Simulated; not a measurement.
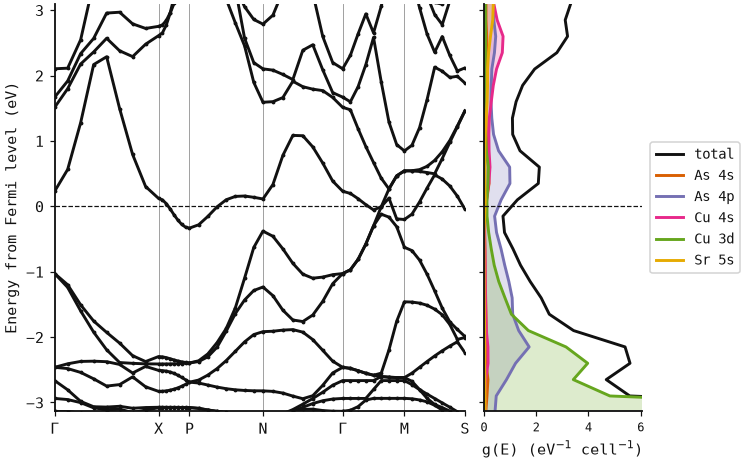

Band structure and density of states. Energies are counted from the Fermi level. The path runs straight from each named point to the next. The partial curves are projected on Löwdin-orthogonalised atomic shells; they sum to less than the total at higher energies, where shells without a projector contribute.

### Which Bravais lattice do the labels of the path belong to?

A body-centred tetragonal lattice: the path Γ–X–P–N–Γ–M–S runs through the special points of its Brillouin zone.

The input:

```
crystal:
  lattice:
    - [0.0, 4.358241, 0.0]
    - [4.358241, 0.0, 0.0]
    - [2.179121, 2.179121, -5.188383]
  atoms:
    - { symbol: Cu, position: [0.75, 0.25, 0.5] }
    - { symbol: Cu, position: [0.25, 0.75, 0.5] }
    - { symbol: As, position: [0.379, 0.379, 0.242] }
    - { symbol: As, position: [0.621, 0.621, 0.758] }
    - { symbol: Sr, position: [0.0, 0.0, 0.0] }
  symmetry: { tolerance: 0.0003 }
kpoints:
  mp_grid: { grid: [8, 8, 7], shift: [0, 0, 0] }
  band_path:
    path:
      - [0.0, 0.0, 0.0]
      - [0.5, 0.5, 0.5]
      - [0.5, 0.5, 0.25]
      - [0.0, 0.5, 0.0]
      - [0.0, 0.0, 0.0]
      - [0.0, 0.0, -0.5]
      - [0.0, 0.41180003, -0.29409999]
    npoints: 8
magnetization:
  spin_polarized: false
scf:
  occupations: { method: fermi_dirac, width: 0.0358 }
  lower_state_search: "off"
  max_iter: 200
hamiltonian:
  pseudopotentials: { kind: paw }
  xc: r2scan
basis:
  ecutwfc: 500
  fft_grid_basis: typed
output:
  forces: true
  stress: true
  eigenvalues: true
  bader: true
  populations: true
  elf: true
  write_potential: true
  volumetric_format: npy
  dos:
    e_range: [-12, 8]
    de: 0.05
    projected: { site_lists: { As: [As], Cu: [Cu], Sr: [Sr] } }
checkpoint:
  read: saved_state
```

### Is there a gap at the Fermi level?

A metal: 2 bands cross the Fermi level along this path.

### Which levels at N lie nearest to the Fermi level?

At N the nearest levels lie 0.38 eV below and 0.11 eV above the Fermi level.

The structure was built from a prototype or by substitution, so it need not be a known phase. The atoms aren't at rest in this cell (largest force 1.1 eV/Å), so the relaxed material can differ.

Cost: the run behind this (5 atoms in its input) took 77 s (wall time) on one thread (processor not recorded). The program was a development build.
